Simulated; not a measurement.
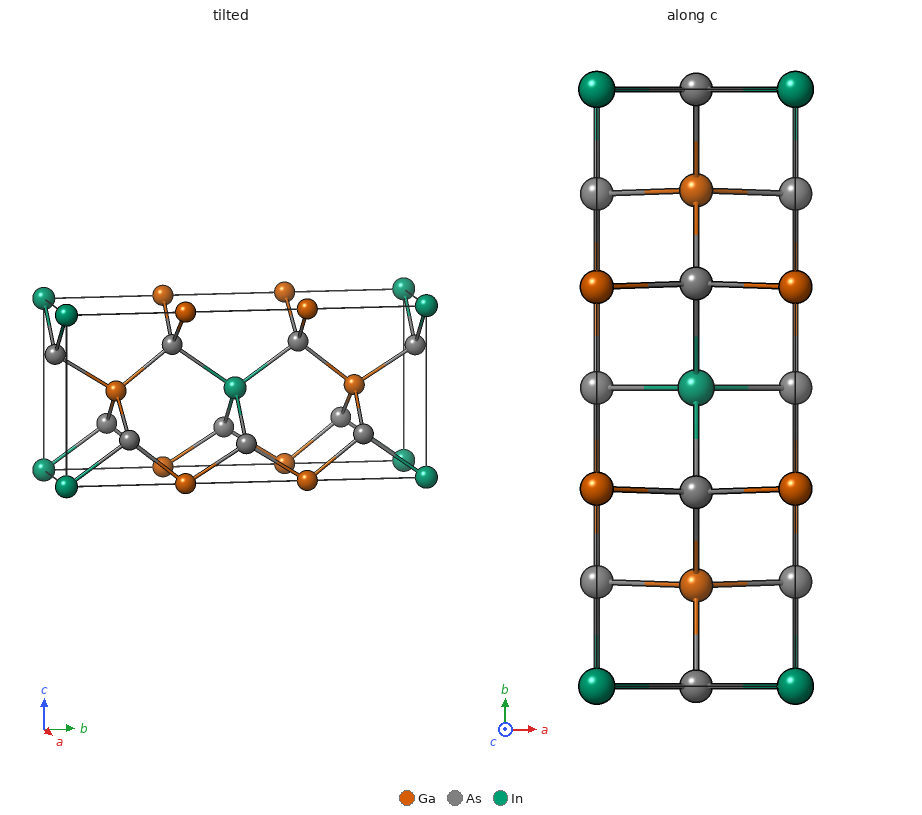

The crystal in a ball-and-stick representation, seen slightly off an axis and along the c axis. The conventional unit cell is drawn as a box.

InGa2As3, space group Imm2 (No. 44), a = 4.101 Å, b = 12.323 Å, c = 5.828 Å, α = 90.00°, β = 90.00°, γ = 90.00°. Provenance: a structure type filled with these elements by a generator (whether the compound takes this form wasn't checked). Earlier steps of the study may have refined or changed the cell and positions. It was run through an electronic-structure code as a DFT input.

This one geometry was computed with an electronic-structure code (DFT, plane waves, PAW) at three levels of theory: HSE06, PBE and r2SCAN. It was relaxed beforehand with r2SCAN.

**Which level gives the highest pressure at this volume, and what does that say about its equilibrium volume?**

Highest: PBE (2.5 GPa), which points to the largest equilibrium volume. Lowest, with the smallest volume: HSE06 (0.3 GPa) and r2SCAN (0.0 GPa). Levels within 0.5 GPa of each other can't be told apart.

**How does the band gap change with the level of theory?**

PBE: a gap of 0.05 eV, direct; r2SCAN: a gap of 0.51 eV, direct; HSE06: a gap of 0.88 eV, direct.

**Collect the results in a table.**

| level | cutoff (eV) | k-mesh of the run's cell | gap (eV) | pressure (GPa) |
| --- | --- | --- | --- | --- |
| HSE06 | 420 | 4×4×4 | 0.88 | 0.3 |
| PBE | 420 | 8×8×8 | 0.05 | 2.5 |
| r2SCAN | 500 | 8×8×8 | 0.51 | 0.0 |

Gaps are taken on the k-mesh, the band path or extra points of each run.

Wall-clock times with 6 atoms in the input: PBE band structure, 45 s on 2 threads; r2SCAN single point, 55 s on 2 threads; HSE06 single point, 2.8 min on one NVIDIA H100 GPU, with 2 threads. They ran on 2 threads of AMD EPYC 7R13 (Zen 3), plus one NVIDIA H100 GPU for one of the runs. This isn't a like-for-like benchmark. The hosts were shared with other jobs. The program was a development build.
